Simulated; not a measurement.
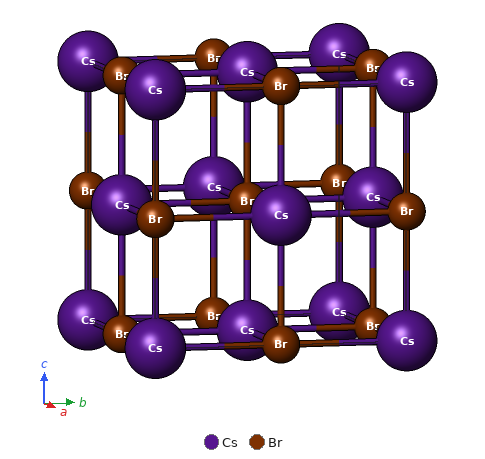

The crystal in a ball-and-stick representation, seen slightly off an axis. Lines trace the edges of the conventional unit cell.

CsBr, space group Fm-3m (No. 225), a = 7.22 Å, b = 7.22 Å, c = 7.22 Å, α = 90.00°, β = 90.00°, γ = 90.00°.

Level of theory and settings: DFT, r2SCAN+rVV10, plane waves, PAW, E_cut = 500 eV, k-points about 0.19 Å⁻¹ apart, Fermi-Dirac smearing of 0.03 eV, no spin polarisation.

Is the electronic structure metallic or gapped?

An insulator at this level, with a gap of 4.87 eV, direct.

What pressure does the calculation give for this cell?

The computed pressure is 0.0 GPa, close to zero.

The model was built from a structure type filled with these elements by a generator (whether the compound takes this form wasn't checked). Earlier steps of the study may have refined or changed the cell and positions. A calculation with the program used it as input.

Cost: the r2SCAN+rVV10 single point behind this (2 atoms in its input) took 3.9 s (wall time) on 2 threads of AMD EPYC 9R45 (Zen 5), with a peak memory of 0.84 GiB. The host was shared with other jobs. The program was a development build.
